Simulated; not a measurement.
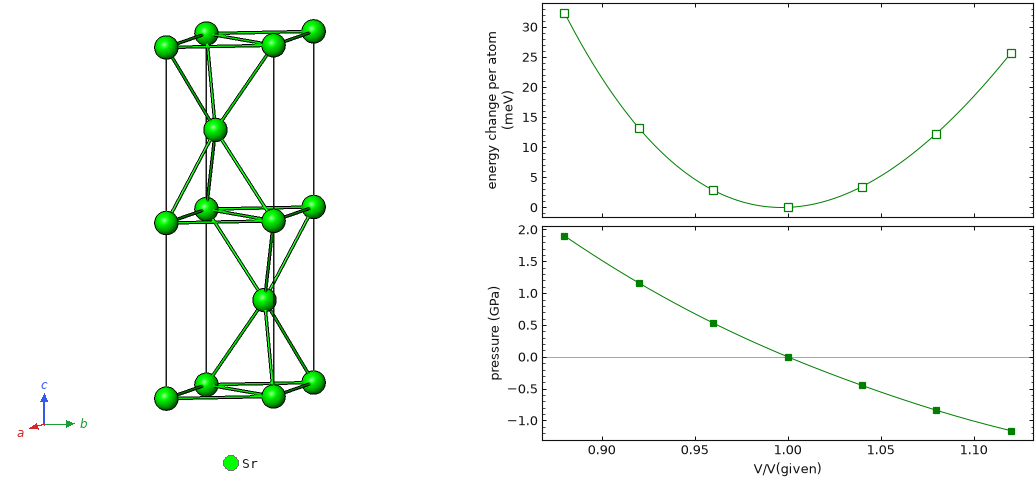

The figure shows the energy change per atom and pressure against V/V(given) for Sr, space group P6_3/mmc (No. 194). The conventional cell is drawn beside the plot.

Cell as given: a = 4.195 Å, b = 4.195 Å, c = 13.728 Å, α = 90.00°, β = 90.00°, γ = 120.00°; 4 atoms.

How it was computed, with an electronic-structure code: plane-wave DFT, scalar-relativistic PAW made under PBE with cores redone for the functional, no dispersion; the given relaxed cell is scaled uniformly, energy at zero smearing counts from the unscaled cell, pressure at the given Fermi-Dirac smearing is positive in compression. Level: PBEsol, no spin polarisation.

| setting | value |
| --- | --- |
| wave cutoff | 420 eV |
| smearing width | 0.1 eV |
| k mesh | 10×10×3 |

V(given) is 52.30 Å³/atom.

How stiff is the solid, and where is its volume at rest?

A third-order Birch–Murnaghan fit gives V0 = 52.15 Å³/atom, B0 = 12.2 GPa and B′ = 3.1.

What does the pressure do across the range?

It falls from 1.90 GPa at V/V(given) 0.88 to −1.16 GPa at 1.12, and changes sign near 1.00.

Timing: 7 timed runs behind this (PBEsol equation of state; inputs of 4 atoms) took 1.8 to 2.9 s of wall time each (median 2.2 s), on 2 threads of Intel Xeon 6975P-C (Granite Rapids). The hosts were shared with other jobs. The program was a development build.
